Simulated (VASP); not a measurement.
**Energy of CoO along an even scaling of the cell**

System: CoO (Pm-3m, 2 atoms in the cell).
Method: Kohn-Sham DFT of a periodic cell, PBE, VASP PAW PBE potentials, recommended, spin-polarised (VASP 6.6.1).

The 7 runs differ only in the geometry, by an even scaling of the cell at fixed fractional positions. The structure was built on a prototype by a generator; it need not be a known phase.

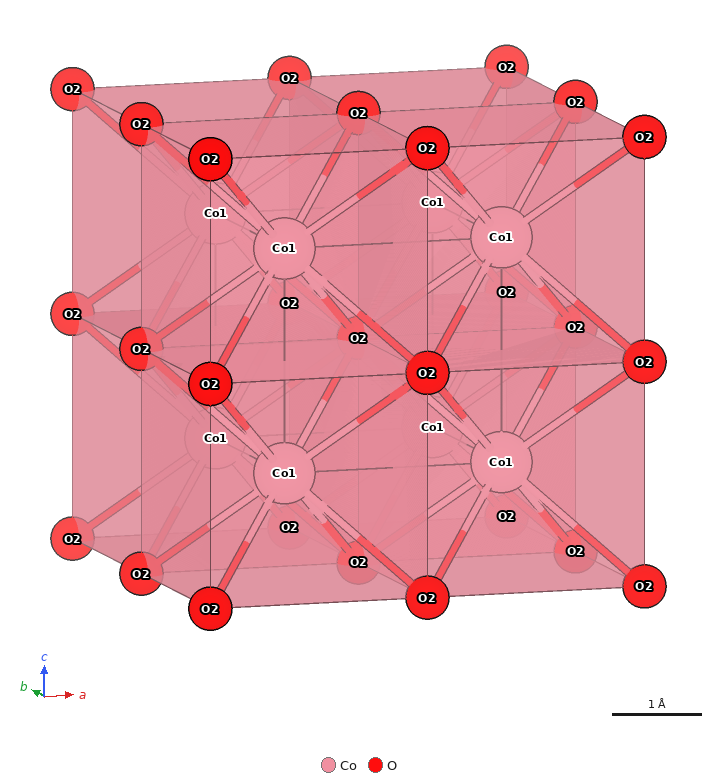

Figure 1. The structure of run 4 (polyhedral view of the cell of the calculation, seen slightly off an axis; polyhedra are completed across the faces of the cell; atoms are numbered from 1 in the order of the input).

**INCAR of run 4**
```
PREC = Accurate
ENCUT = 520
EDIFF = 1E-7
ISMEAR = -1
SIGMA = 0.05
LREAL = F
LASPH = T
NELM = 120
ALGO = Normal
ISIF = 2
LWAVE = F
LCHARG = F
ISPIN = 2
MAGMOM = 2 0
LORBIT = 11
LMAXMIX = 4
GGA = PE
NBANDS = 18
```

**KPOINTS of run 4**
```
regular mesh
0
Gamma
  10 10 10
```

**POSCAR of run 4**
```
CoO
1.0
    2.5705263100      0.0000000000      0.0000000000
    0.0000000000      2.5705263100      0.0000000000
    0.0000000000      0.0000000000      2.5705263100
Co O
1 1
Direct
    0.0000000000      0.0000000000      0.0000000000
    0.5000000000      0.5000000000      0.5000000000
```

Command:
```bash
cat potpaw_PBE.64/Co/POTCAR potpaw_PBE.64/O/POTCAR > POTCAR
mpirun -np 1 vasp_std > vasp.out
```

Lattice vectors (Å) and fractional positions of run 4:
```
   2.570526    0.000000    0.000000
   0.000000    2.570526    0.000000
   0.000000    0.000000    2.570526
Co  0.000000  0.000000  0.000000
O   0.500000  0.500000  0.500000
```

Run 2 has the same physical settings and fractional positions; its lattice vectors (Å) are:
```
   2.535785    0.000000    0.000000
   0.000000    2.535785    0.000000
   0.000000    0.000000    2.535785
```

**Results, with one run withheld**

```tsv
run	volume per atom (Å³)	free energy per atom, from the lowest run given (meV)	pressure (GPa)
1	7.983	77.50	28.89
2	8.153	?	?
3	8.323	29.37	16.43
4	8.493	14.57	11.11
5	8.662	5.09	6.35
6	8.832	0.40	2.09
7	9.002	0.00	−1.73
```

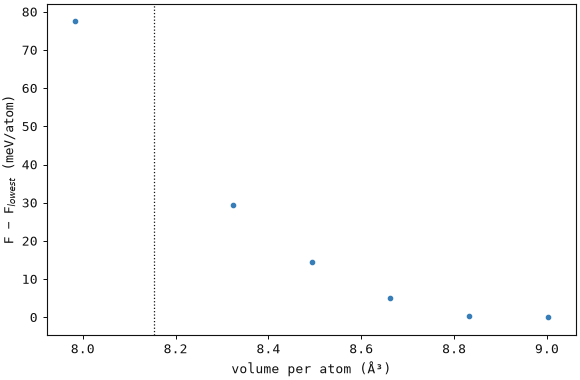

Figure 2. Free energy per atom of the runs given; the dotted line marks run 2.

Fit the runs given and predict run 2.

A cubic polynomial in V^(−2/3) (the Birch–Murnaghan form), fitted to the 6 runs given, misses them by at most 0.02 meV per atom. With x = V^(−2/3) − 0.23938 Å⁻², it reads F = 11.531 + 3355.8 x + 2.3912e+05 x² + 2.5579e+05 x³ (meV per atom). At run 2 it gives 50.14 meV per atom, and the run itself gives 50.13. The slope of the fit gives a pressure −dF/dV of 22.57 GPa there, and the run prints 22.35 GPa. The two needn't agree exactly: the fit is approximate, and the printed stress carries an error of its own. The fit has its minimum at 8.933 Å³ per atom, where V d²F/dV² gives 201 GPa: the bulk modulus at this level, since symmetry fixes the shape and the positions.

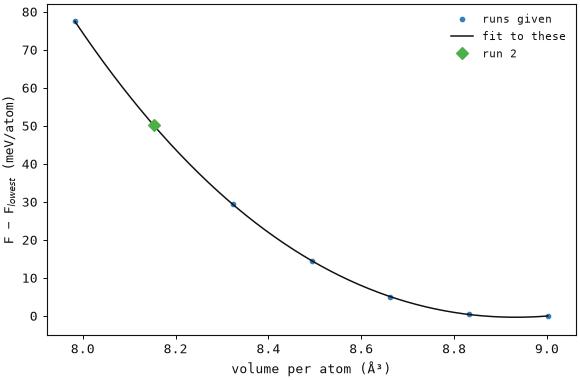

Figure 3. The fit and the withheld run.

**OSZICAR and lines of OUTCAR (run 2)**
```
N       E                     dE             d eps       ncg     rms          rms(c)
DAV:   1     0.762646443729E+02    0.76265E+02   -0.65008E+03  4240   0.100E+03
DAV:   2    -0.105015276243E+02   -0.86766E+02   -0.75469E+02  4322   0.227E+02
DAV:   3    -0.147785969467E+02   -0.42771E+01   -0.41222E+01  4544   0.531E+01
DAV:   4    -0.148179612676E+02   -0.39364E-01   -0.39333E-01  4596   0.480E+00
DAV:   5    -0.148186939877E+02   -0.73272E-03   -0.73265E-03  4842   0.657E-01    0.165E+01
DAV:   6    -0.137105747546E+02    0.11081E+01   -0.17102E+01  5372   0.602E+01    0.226E+01
DAV:   7    -0.125775528409E+02    0.11330E+01   -0.70306E+00  5084   0.499E+01    0.909E+00
DAV:   8    -0.123277500409E+02    0.24980E+00   -0.67321E-01  5460   0.137E+01    0.388E+00
DAV:   9    -0.123657389356E+02   -0.37989E-01   -0.48977E-01  5848   0.110E+01    0.319E+00
DAV:  10    -0.123069956434E+02    0.58743E-01   -0.14553E-01  5856   0.743E+00    0.801E-01
DAV:  11    -0.123055403542E+02    0.14553E-02   -0.21026E-02  5396   0.163E+00    0.139E-01
DAV:  12    -0.123058049159E+02   -0.26456E-03   -0.11584E-03  5018   0.350E-01    0.617E-02
DAV:  13    -0.123057941374E+02    0.10779E-04   -0.73051E-05  5532   0.149E-01    0.415E-02
DAV:  14    -0.123057783150E+02    0.15822E-04   -0.18345E-05  6188   0.604E-02    0.155E-02
DAV:  15    -0.123057799189E+02   -0.16039E-05   -0.11464E-06  4474   0.955E-03    0.136E-02
DAV:  16    -0.123057787739E+02    0.11450E-05   -0.22729E-06  5334   0.244E-02    0.353E-03
DAV:  17    -0.123057787387E+02    0.35245E-07   -0.29863E-07  4114   0.846E-03
   1 F= -.12305779E+02 E0= -.12298834E+02  d E =-.138904E-01  mag=     2.9968
[... from OUTCAR:]
  free energy    TOTEN  =       -12.30577874 eV
  energy without entropy =      -12.29188830  energy(sigma->0) =      -12.29883352
 E-fermi :  10.0892     XC(G=0): -13.5438     alpha+bet :-16.3887
  free  energy   TOTEN  =       -12.3057787387 eV
  energy  without entropy=      -12.2918882967  energy(sigma->0) =      -12.29883352
```

Wall time of the runs with 2 atoms in the input: PBE equation of state (5 runs), 25 to 32 s each; PBE single point, 31 s. They ran on one MPI rank of Intel Xeon Platinum 8488C (Sapphire Rapids). This isn't a like-for-like benchmark. The hosts were shared with other jobs, which can slow a run.
